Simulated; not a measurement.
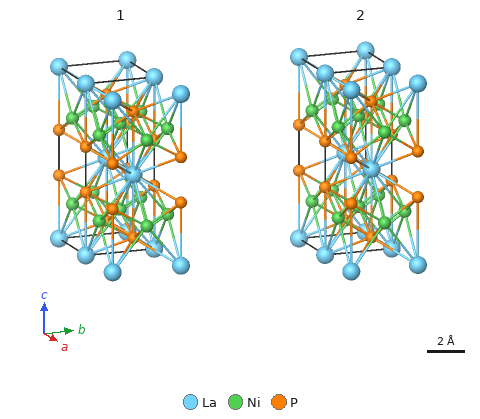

Two geometries of crystalline LaNi2P2 (built on the ThCr2Si2 type) (coarse preliminary run), drawn at one scale. One is the start of a relaxation, the other its converged end. The picture is a ball-and-stick view of the conventional cell (2 times the calculation's cell), repeated 2 × 1 × 1 with one cell outlined, seen slightly off an axis. Lengths and directions refer to the drawn axes.

All numbers below come from an electronic-structure code, DFT PBE, scalar-relativistic, plane waves, PAW. (plane-wave cutoff 420 eV; k-point mesh 8 × 8 × 8; occupations gaussian; smearing width 0.05 eV; collinear spin; cell and atoms relaxed; force threshold 0.03 eV/Å; at most 60 steps)

Which one is relaxed?

Answer. Structure 1 is the relaxed one. The largest moves relative to the cell, 0.058 Å, are those of P atoms. Ni and La stay in place. Cell: a = b 3.907 → 4.009 Å (+2.6 %), c 10.232 → 9.682 Å (−5.4 %). Volume −0.4 %. Among the contacts that change: La–P 3.827 → 3.564 Å, La–Ni 3.219 → 3.143 Å, La–P 3.049 → 3.109 Å, Ni–P 2.329 → 2.307 Å. The space group stays I4/mmm (No. 139). Over 4 accepted moves (5 points after the start) the energy falls by 24.4 meV per atom. The largest force component goes from 0.79 to 0.015 eV/Å. The pressure goes from −0.25 to 0.04 GPa. The SCF was repeated once at an unchanged geometry on a basis and grid sized afresh for the cell, which shifted the energy by less than 0.05 meV per atom at most. The program noted that the starting moments weren't kept. The run took 22 s on 4 threads of INTEL(R) XEON(R) PLATINUM 8581C CPU @ 2.30GHz (Emerald Rapids), on a shared host, peak memory 0.67 GiB.
